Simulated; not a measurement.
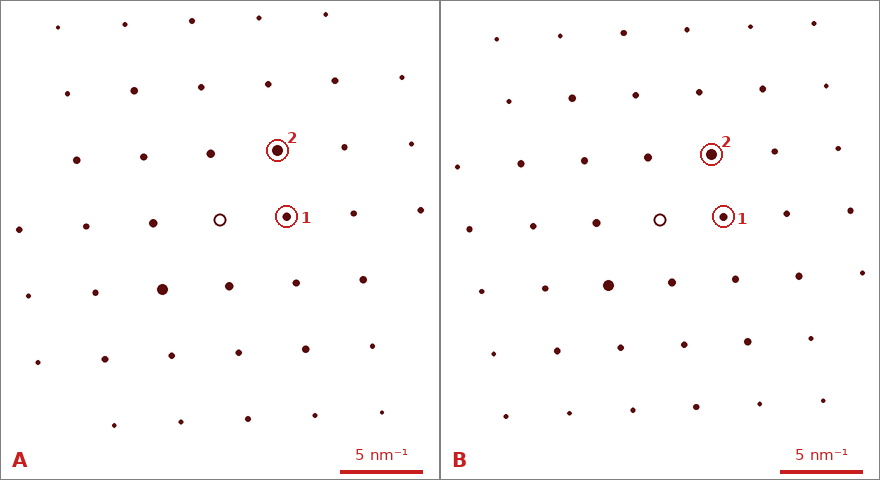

Kinematic electron diffraction patterns (200 kV, B = 0.5 Å², same scale) along [111] of the run's own cell, for the start and the end of one relaxation of Be2Fe with DFT PBE, scalar-relativistic, plane waves, PAW. k mesh 24×24×24. The start is a generated model structure, and the relaxation ends in the nearest stationary point of its symmetry, not necessarily the ground state. Spot 1 is 0 -1 1 and spot 2 is 1 -1 0 in both.

Start structure:

```
Be Fe
1.0
    -1.38501    1.38501    3.39761
     1.38501   -1.38501    3.39761
     1.38501    1.38501   -3.39761
Be Fe
2 1
Cartesian
  0.0000 0.0000 4.5188
  0.0000 0.0000 2.2764
  0.0000 0.0000 0.0000
```

Which pattern belongs to the start structure, and which to the relaxed one?

Answer. B is the start: its cell gives d(1) = 2.565 Å, d(2) = 1.959 Å and an angle of 49.1°. A is the relaxed structure, with d(1) = 2.433 Å (-5.2 %), d(2) = 1.805 Å (-7.9 %) and 47.6°.

Summarise the relaxation behind the change.

Answer. The volume changed by +0.4 % to 8.73 Å³ an atom; with the mean shift removed, the atoms moved by up to 0.08 Å relative to the cell (Be most); the space group stayed I4/mmm (No. 139); the free energy fell by 110 meV an atom. Relaxed cell: a = 4.404 Å, b = 4.404 Å, c = 4.404 Å, α = 146.31°, β = 146.31°, γ = 48.38°.

The PBE cell relaxation behind this (3 atoms in its input) needed 16 min of wall time on one thread of Arm Neoverse V1, with a peak memory of 0.98 GiB. Launch command: `dft run input.yaml --threads 1 --pin off --max-ram 2560MiB --backend cpu --events-out ev --progress --plain --runs-dir out`. The host was shared with other jobs. The program was a development build.
